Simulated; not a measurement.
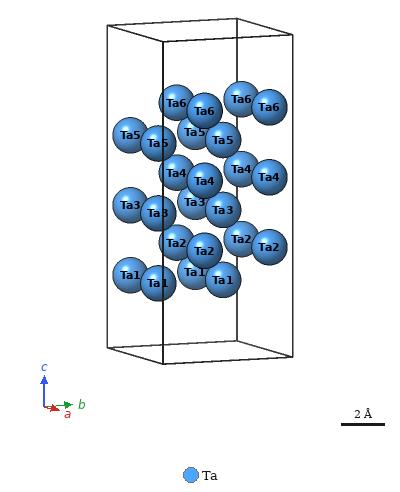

**Figure 1.** The structure (spheres-only view of the 2 × 2 repeat of the cell, with the vacuum cut short, seen slightly off an axis; atoms are numbered from 1 in the order of the input).

## Single-point calculation of Ta

System: Ta (slab, 6 atoms in the cell).
Method: DFT, PBE, plane waves, PAW, no spin polarisation.

Figures and captions count atoms from 1; the log counts them from 0 in places.

Log
```
Warning: basis.ecutwfc = 300 eV is below the records' recommended 420 eV, and the density's cutoff is lower with it unless basis.ecutrho_ratio is high enough to keep the records' density cutoff: compare with a run at a higher cutoff
Engine: dft, aarch64-unknown-linux-gnu
Pseudopotentials: kind: paw
Pseudopotential: Ta, paw, valence charge 13, recommended cutoff 420 eV (normal), Ta.paw
Functional definition: PBE
  parameter kappa = 0.804
  parameter beta = 0.06672455060314922
  exchange = pbe_x(kappa = kappa, mu = beta*pi^2/3)
  correlation = pbe_c(beta = beta)
Crystal: 6 atoms, lattice volume = 267.760 Å³
Basis set: ecut = 300 eV, 3209 PW (Γ), exchange–correlation on 40×40×288 points (8 copies of the dense FFT grid, shifted against one another)
Bands: 47, of which v1, the nominal top of the filled ones, is band 39 counted from 1 (38 counted from 0)
Symmetry: 8 space group operations
k-points: 28 of 144
Non-local potential: Ta, projectors of the file, l = 0: 3, l = 1: 2, l = 2: 2, l = 3: 1
PAW form: soft (Blöchl's): semilocal exchange-correlation on the pseudo side does not see the compensation charge
PAW one-centre angular grid: Ta, 590 points (default); XC on 64 Gauss nodes
Initial density: superposition of atomic densities (neutral atoms: chi_scale 0, normalization atom), corrected by the library's trained network
Initial wavefunctions: pseudopotential atomic-orbital guess
Functional: x = pbe(κ = 0.804, μ = 0.2195149727645171), c = pbe(β = 0.06672455060314922)
SCF iter   1: F=—  HF=-59589.839639 eV  |F-HF|=—  |Δ(HF+E_count)|=         —  Δρ=8.05e-3  dr2=3.53e0  ethr=1.77e-3  p=0.000 e·Å  D=2.06e-14 V/Å  ΔV_dip=-0.00 eV  dr2_dipole=2.64e-7  V_vac-E_F(+/−)=4.16/4.16 eV  ⟨swp⟩=8.3  Hψ=6060  notcnv=0
efield: sawtooth ramp at fractional position 0.9500 (placed from the atoms, in the widest stretch of the axis that holds none; the zero of the levels goes with the place), width 0.1000; the density the first Hamiltonian is built on has a dipole p = 0.000 e·Å; the dipole correction subtracts the counter field D = 2.06e-14 V/Å, which shifts the + side's vacuum level by -0.00 eV against the − side's; the planar-averaged density in the ramp window peaks in size at 6.6e-5 e/Å³
preconditioner: auto → LDOS  [metal: Δε(μ)=0.093 eV  Ē_g=3.454 eV  σ=0.080 eV  W_gap=0.27  n_scr=52 (ndim 8)  ℏωp=12.4 eV  f_vac=0.496  D(μ)=4.57/eV (n_scr^D=12)  β→1.0]
SCF iter   2: F=—  HF=-59589.789048 eV  |F-HF|=—  |Δ(HF+E_count)|=   5.06e-2  Δρ=6.35e-3  dr2=1.76e0  ethr=1.77e-3  p=0.000 e·Å  D=1.71e-5 V/Å  ΔV_dip=-0.00 eV  dr2_dipole=8.41e-7  V_vac-E_F(+/−)=3.88/3.88 eV  ⟨swp⟩=3.1  Hψ=1873  notcnv=0  defer=1
SCF iter   3: F=—  HF=-59589.738045 eV  |F-HF|=—  |Δ(HF+E_count)|=   5.10e-2  Δρ=7.60e-4  dr2=3.93e-3  ethr=1.77e-3  p=0.000 e·Å  D=8.16e-6 V/Å  ΔV_dip=-0.00 eV  dr2_dipole=2.14e-8  V_vac-E_F(+/−)=3.96/3.96 eV  ⟨swp⟩=1.4  Hψ=1334  notcnv=0  defer=1
SCF iter   4: F=—  HF=-59589.740194 eV  |F-HF|=—  |Δ(HF+E_count)|=   2.15e-3  Δρ=2.70e-4  dr2=1.07e-3  ethr=5.04e-6  p=0.000 e·Å  D=1.43e-6 V/Å  ΔV_dip=-0.00 eV  dr2_dipole=2.24e-9  V_vac-E_F(+/−)=3.96/3.96 eV  ⟨swp⟩=2.9  Hψ=2054  notcnv=0  defer=1
SCF iter   5: F=—  HF=-59589.740255 eV  |F-HF|=—  |Δ(HF+E_count)|=   6.03e-5  Δρ=1.21e-4  dr2=2.07e-4  ethr=1.37e-6  p=0.000 e·Å  D=3.43e-8 V/Å  ΔV_dip=-0.00 eV  dr2_dipole=3.33e-9  V_vac-E_F(+/−)=3.98/3.98 eV  ⟨swp⟩=2.0  Hψ=1650  notcnv=0  defer=1
SCF iter   6: F=—  HF=-59589.740253 eV  |F-HF|=—  |Δ(HF+E_count)|=   1.24e-6  Δρ=3.49e-5  dr2=4.69e-5  ethr=2.65e-7  p=0.000 e·Å  D=6.39e-7 V/Å  ΔV_dip=-0.00 eV  dr2_dipole=1.87e-10  V_vac-E_F(+/−)=3.98/3.98 eV  ⟨swp⟩=2.0  Hψ=1579  notcnv=0  defer=1
SCF iter   7: F=—  HF=-59589.740427 eV  |F-HF|=—  |Δ(HF+E_count)|=   1.74e-4  Δρ=8.90e-6  dr2=6.95e-7  ethr=6.02e-8  p=-0.000 e·Å  D=-1.50e-7 V/Å  ΔV_dip=0.00 eV  dr2_dipole=1.74e-11  V_vac-E_F(+/−)=3.98/3.98 eV  ⟨swp⟩=1.5  Hψ=1406  notcnv=0  defer=1
SCF iter   8: F=—  HF=-59589.740427 eV  |F-HF|=—  |Δ(HF+E_count)|=   1.21e-7  Δρ=4.20e-6  dr2=3.72e-7  ethr=1.28e-10  p=0.000 e·Å  D=5.56e-8 V/Å  ΔV_dip=-0.00 eV  dr2_dipole=2.63e-14  V_vac-E_F(+/−)=3.98/3.98 eV  ⟨swp⟩=11.1  Hψ=6424  notcnv=0
SCF iter   9: F=-59589.740427 eV  HF=-59589.740427 eV  |F-HF|=8.76e-9  |Δ(HF+E_count)|=   2.56e-8  Δρ=1.03e-6  dr2=1.48e-8  ethr=1.28e-10  p=-0.000 e·Å  D=-2.40e-8 V/Å  ΔV_dip=0.00 eV  dr2_dipole=2.56e-13  V_vac-E_F(+/−)=3.98/3.98 eV  ⟨swp⟩=4.0  Hψ=4715  notcnv=0
SCF 1 converged in 9 iterations: F = -59589.740427 eV  dr2 = 1.48e-8
  greatest PAW one-centre occupation: 0.999 electrons in one spin orbital (limit 2), on the Ta atom at site 1 (counted from 0), in its partial waves of l = 0
SCF converged after 9 iterations
Free energy (F): -59589.740427 eV
Harris-Foulkes:  -59589.740427 eV  (|F-HF|=8.76e-9)
Internal energy: -59589.628275 eV  (E = F + TS)
E sigma→0 (E₀):  -59589.684351 eV
Entropy (-TS):   -0.112152 eV (-18.692 meV/atom)
Fermi energy:    5.442936 eV
Dipole field:    D = -0.000001 V/Å  (p = -0.000001 e·Å, saw-weighted, corrected)
Work function:   Φ+ = 3.9836 eV   Φ− = 3.9836 eV
Levels:          The Fermi level and band energies are counted from a zero that moves with the ramp; work functions are not
--- Per-component energies (eV) ---
  E_band       = -1675.801193
  E_kinetic    = 2180.360936
  E_local      = -74290.795965  (includes V_loc(G=0)·N_el)
  E_nonlocal   = 86.702945
  E_hartree    = 36118.132683
  E_xc         = -1303.072030
  E_vxc        = -1213.955833  (∫ρ·V_xc dr)
  E_paw        = -50377.237605  (= ΣΔE_a)
  E_vpaw       = -674.368867  (= ΣTr[D̂ρ^β])
  E_aug_tail   = 0.004691  (compensation charges beyond the density's cutoff)
  E_efield     = 0.000000  (sawtooth field / dipole correction)
  E_vefield    = 0.000000  (∫n·V_field dr)
  E_ewald      = 27996.276069
  E_smearing   = -0.112152  (= −TS)
  E_closure    = -0.000000  (closes the sum)
  Σ components = -59589.740427   (vs F -59589.740427, Δ=0.00e0)
--- Forces (eV/Å), atoms counted from 1 ---
  atom   1  Ta     0.00000000    -0.00000000     1.40959393
  atom   2  Ta    -0.00000000    -0.00000000    -1.14774905
  atom   3  Ta    -0.00000000     0.00000000    -0.64551360
  atom   4  Ta     0.00000000     0.00000000     0.64551353
  atom   5  Ta     0.00000000    -0.00000000     1.14775174
  atom   6  Ta    -0.00000000    -0.00000000    -1.40959591
  max |Σ_I F_I| component: 6.36e-7 eV/Å
--- Stress (GPa, compression-positive) ---
       -4.128344      -0.000000       0.000000
       -0.000000      -4.128344      -0.000000
        0.000000      -0.000000      -2.943451
  P = ⅓ Tr σ = -3.7334 GPa (-37.334 kbar)
--- Band table (eV; the first three rows and the last of 28) ---
  k-point 0: bands = ["-62.8001", "-62.8000", "-61.8112", "-61.7970", "-61.6950", "-61.6150", "-29.3600", "-29.3595", "-29.1911", "-29.1911", "-29.1904", "-29.1904", "-28.5443", "-28.4610", "-28.4539", "-28.4539", "-28.2943", "-28.2943", "-28.2127", "-28.0535", "-28.0535", "-27.9071", "-27.8230", "-27.8230", "-2.1165", "-1.0515", "0.5088", "1.8142", "1.8611", "2.0094", "2.3775", "2.4067", "3.5302", "5.0603", "5.3396", "5.3600", "5.9087", "5.9087", "5.9707", "5.9707", "6.2177", "6.2424", "6.2424", "6.7071", "6.8387", "7.1089", "7.1089"]
  k-point 1: bands = ["-62.7995", "-62.7995", "-61.8092", "-61.7960", "-61.6946", "-61.6168", "-29.3616", "-29.3609", "-29.2065", "-29.2062", "-29.1875", "-29.1869", "-28.5462", "-28.5204", "-28.4440", "-28.4084", "-28.3361", "-28.2914", "-28.1769", "-28.0725", "-28.0576", "-27.8916", "-27.8332", "-27.8326", "-1.9713", "-0.9283", "0.5930", "1.8986", "1.9549", "2.0661", "2.3990", "2.5397", "3.5610", "4.9169", "5.2979", "5.3242", "5.6620", "5.7894", "5.8818", "5.9909", "6.0314", "6.1841", "6.2210", "6.7843", "6.9856", "7.2131", "7.2486"]
  k-point 2: bands = ["-62.7979", "-62.7979", "-61.8036", "-61.7931", "-61.6933", "-61.6221", "-29.3668", "-29.3652", "-29.2479", "-29.2474", "-29.1777", "-29.1773", "-28.5840", "-28.5673", "-28.4148", "-28.3931", "-28.3774", "-28.2828", "-28.1443", "-28.0950", "-28.0692", "-27.8679", "-27.8631", "-27.8510", "-1.5491", "-0.5786", "0.8054", "2.0240", "2.1396", "2.3148", "2.4013", "2.9508", "3.7705", "4.7102", "5.1735", "5.2379", "5.2432", "5.2580", "5.7441", "5.7877", "5.8690", "6.2846", "6.3783", "6.7038", "6.9667", "7.5650", "7.5894"]
  k-point 27: bands = ["-62.7846", "-62.7846", "-61.7728", "-61.7728", "-61.6598", "-61.6598", "-29.3963", "-29.3963", "-29.3934", "-29.3934", "-29.2942", "-29.2942", "-28.7393", "-28.7393", "-28.4870", "-28.4870", "-28.3278", "-28.3278", "-28.2010", "-28.2010", "-28.1601", "-28.1601", "-27.8588", "-27.8588", "1.4305", "1.4305", "2.4864", "2.4864", "3.6510", "3.6510", "3.6904", "3.6904", "3.7329", "3.7329", "3.9254", "3.9254", "4.6369", "4.6369", "5.7932", "5.7932", "7.4810", "7.4810", "7.7177", "7.7177", "7.8935", "7.8935", "9.3802"]
--- Löwdin populations: 6 sites ---
  site symbol       q [e]
     0     Ta     12.8938
     1     Ta     12.9105
     2     Ta     12.8853
     3     Ta     12.8853
     4     Ta     12.9105
     5     Ta     12.8938
  spilling = 0.007960 (of n_electrons = 78.000000)
```

The run was set up as follows.

Input file
```yaml
crystal:
  lattice:
    - [3.3195547178, 0.0, 0.0]
    - [0.0, 3.3195547178, 0.0]
    - [0.0, 0.0, 24.2989]
  atoms:
    - { symbol: Ta, position: [0.25, 0.25, 0.3292332823] }
    - { symbol: Ta, position: [0.75, 0.75, 0.3975399694] }
    - { symbol: Ta, position: [0.25, 0.25, 0.4658466565] }
    - { symbol: Ta, position: [0.75, 0.75, 0.5341533435] }
    - { symbol: Ta, position: [0.25, 0.25, 0.6024600306] }
    - { symbol: Ta, position: [0.75, 0.75, 0.6707667177] }
kpoints:
  mp_grid: { grid: [12, 12, 1] }
scf:
  occupations: { method: fermi_dirac, width: 0.08 }
hamiltonian:
  xc: pbe
  pseudopotentials: { kind: paw }
output:
  forces: true
  stress: true
  eigenvalues: true
  populations: true
efield:
  axis: 3
  amplitude: 0
  dipole_correction: true
basis:
  ecutwfc: "300 eV"
```

Command:
```bash
dft run input.yaml --threads 2 --pin off --max-ram 5120MiB --backend cpu --events-out ev --progress --plain --runs-dir out
```

Key numbers

| quantity | value |
| --- | --- |
| outcome | converged |
| electrons treated | 78 |
| free energy | −59589.7404 eV |
| Fermi energy | 5.443 eV |
| largest force (length of the vector) | 1.410 eV/Å |
| hardware | 2 threads of Arm Neoverse V2, 24 GiB of memory available, shared host |
| wall time | 13 s (CPU time 25 s) |
| peak memory | 0.45 GiB |

Notes

Settings noted for this run: basis.ecutwfc = "300 eV". These settings are looser than, or depart from, a standard set-up, so the numbers are not reference values for this system. Warnings of the run: the cutoff is below the recommended one. Spin–orbit coupling is left out, which matters for Ta.
